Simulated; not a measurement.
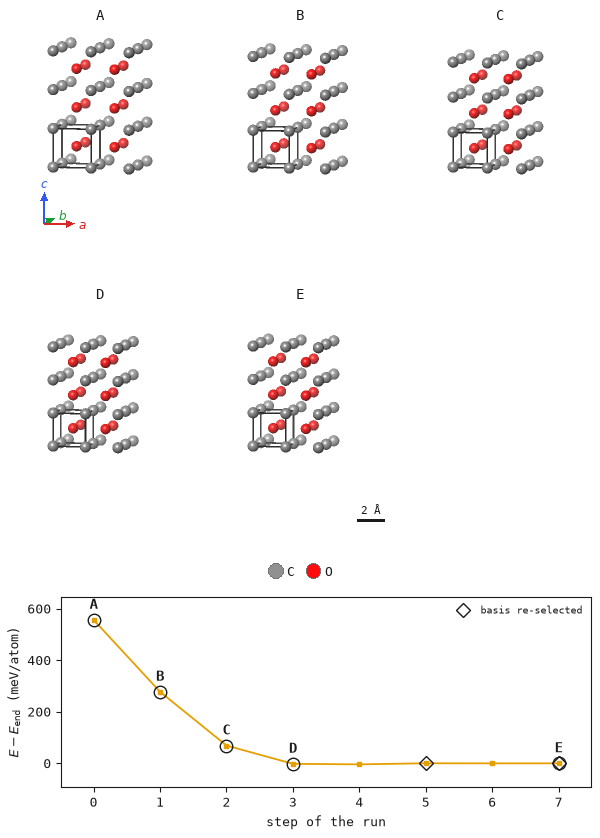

Frames of a relaxation of crystalline CO (built on the caesium chloride_221 type) (coarse preliminary run), marked on the history of the run. A ball-and-stick model of the cell of the calculation, repeated 2 × 2 × 3 with one cell outlined, seen slightly off an axis.

Case: caesium chloride type (Pm-3m, No. 221).

Method: DFT PBE, scalar-relativistic, plane waves, PAW. (plane-wave cutoff 420 eV; k-point mesh 6 × 6 × 6; occupations gaussian; smearing width 0.1 eV; collinear spin; cell and atoms relaxed; force threshold 0.04 eV/Å; at most 70 steps)

Question: What happens along the run?

Answer: Over 5 accepted moves (7 points after the start) the energy falls by 557 meV per atom. All forces vanish by symmetry, so only the cell relaxes. The pressure goes from −26.56 to 0.00 GPa. The SCF was repeated twice at an unchanged geometry on a basis and grid sized afresh for the cell, which shifted the energy by 4.2 meV per atom at most. No atom moves by more than 0.005 Å relative to the cell. The volume changes by −36.3 %, with a = b = c 2.904 → 2.498 Å (−14.0 %). The space group stays Pm-3m (No. 221). The program noted that the starting moments weren't kept. Energy changes below include the shifts from bases selected anew. From step 0 to 1: volume −13.9 %, energy −279 meV per atom. From step 1 to 2: volume −14.6 %, energy −209 meV per atom. From step 2 to 3: volume −15.3 %, energy −71.0 meV per atom. From step 3 to 7: volume +2.3 %, energy +1.9 meV per atom.

```csv
step,"E − E(0), meV/atom","pressure, GPa","volume, Å³/atom",note
0,0.00,-26.56,12.242,
1,-279.01,-23.91,10.537,
2,-487.70,-16.44,8.999,
3,-558.70,4.71,7.618,
4,-560.72,0.26,7.825,
5,-556.57,-0.66,7.825,"same geometry, new basis"
6,-556.84,0.04,7.793,
7,-556.82,0.00,7.793,"same geometry, new basis"
```

The PBE cell relaxation behind this (2 atoms in its input) needed 8.9 s on one thread of Arm Neoverse V1, with a peak memory of 0.25 GiB. Launch command: `dft run input.yaml --threads 1 --pin off --max-ram 2560MiB --backend cpu --events-out ev --progress --plain --runs-dir out`. The host was shared, so the time is rough. The program was a development build.
